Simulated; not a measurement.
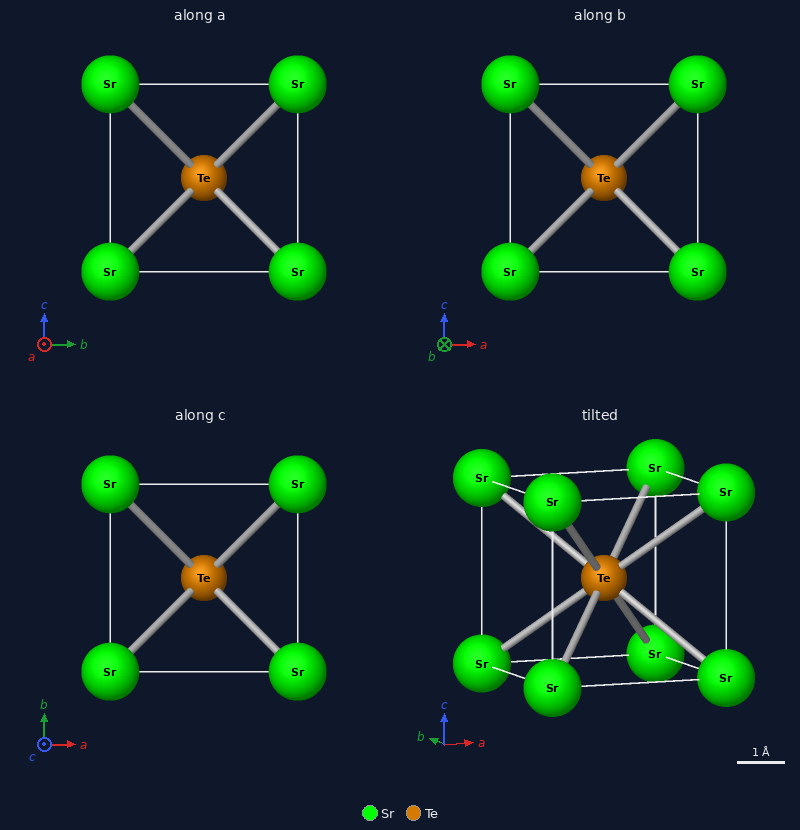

Shown here is a ball-and-stick view of the crystal, taken along the a axis, along the b axis, along the c axis and slightly off an axis. The conventional unit cell is drawn as a box.

Lattice parameters: a = 3.988 Å, b = 3.988 Å, c = 3.988 Å, α = 90.00°, β = 90.00°, γ = 90.00°.

**Write down what is shown as a table of Wyckoff sites.**

Space group Pm-3m (No. 221).
```tsv
atom	site	x	y	z
Sr	1a	0.0000	0.0000	0.0000
Te	1b	0.5000	0.5000	0.5000
```

The initial geometry was a structure type filled with these elements by a generator (whether the compound takes this form wasn't checked). Earlier steps of the study may have refined or changed the cell and positions. A calculation with the program used it as input.

Run time: the PBEsol single point behind this (2 atoms in its input) took 1.5 s of wall time on 4 threads (processor not recorded). The program was a development build.
